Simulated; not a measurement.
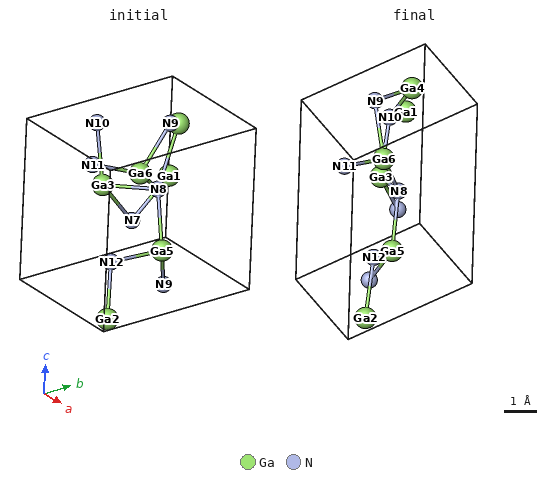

The structure of an amorphous cell of composition GaN (coarse preliminary run) before (left) and after (right) a relaxation, at one scale.

The picture is a ball-and-stick view of the cell of the calculation, seen from a free direction.

Case: atoms packed at random at 1.16 times the crystal's volume.

Computed with an electronic-structure code, DFT PBE, scalar-relativistic, plane waves, PAW. (plane-wave cutoff 420 eV; k-point mesh 3 × 3 × 3; occupations gaussian; smearing width 0.1 eV; no spin polarisation; cell and atoms relaxed; force threshold 0.04 eV/Å; at most 70 steps)

Summarise the run.

The run was cut off at its time limit before it had confirmed the relaxation, so the last structure need not be the relaxed one. Ga1 moves most relative to the cell: 1.68 Å along [−2 0 1]. Largest moves by element: Ga 1.68 Å, N 1.65 Å. The drawn cell changes as follows: a 5.356 → 4.967 Å (−7.3 %), b 5.442 → 5.272 Å (−3.1 %), c 5.647 → 6.131 Å (+8.6 %), α 86.4° → 82.7°, β 85.5° → 91.9°, γ 91.6° → 111.9°; the volume changes by −9.7 %. Among the contacts that change: Ga2–N9 4.748 → 1.996 Å, Ga1–N8 3.812 → 2.017 Å, Ga1–N11 3.746 → 1.995 Å, Ga1–N10 3.555 → 1.987 Å. New bonds form, among them: Ga1–N10 (3.55 → 1.99 Å), Ga1–N11 (3.75 → 1.99 Å), Ga1–N12 (2.56 → 1.93 Å), Ga1–N8 (3.81 → 2.02 Å). Bonds break, among them: Ga1–N7 (1.86 → 3.19 Å), Ga2–N10 (2.23 → 3.61 Å), Ga4–N8 (2.19 → 3.34 Å). Bond angles that change, for instance: N7–Ga3–N8 79.8° → 122.4°, Ga4–N9–Ga5 145.5° → 107.1°, Ga3–N8–Ga6 89.0° → 124.3°. Over 20 geometry steps the energy falls by 13.367 eV per cell of the calculation. Largest force component: 2.5 eV/Å at the start, 0.12 eV/Å at the end. Pressure: 4.18 GPa at the start and 0.29 GPa at the end. The run took 7.3 min on 2 threads of Intel(R) Xeon(R) Processor @ 2.50GHz (Skylake/Cascade Lake), with other jobs on the host, peak memory 0.53 GiB.

Limits of the set-up: the periodic images lie only 5.4 Å apart, so the values are limited by the cell's size.
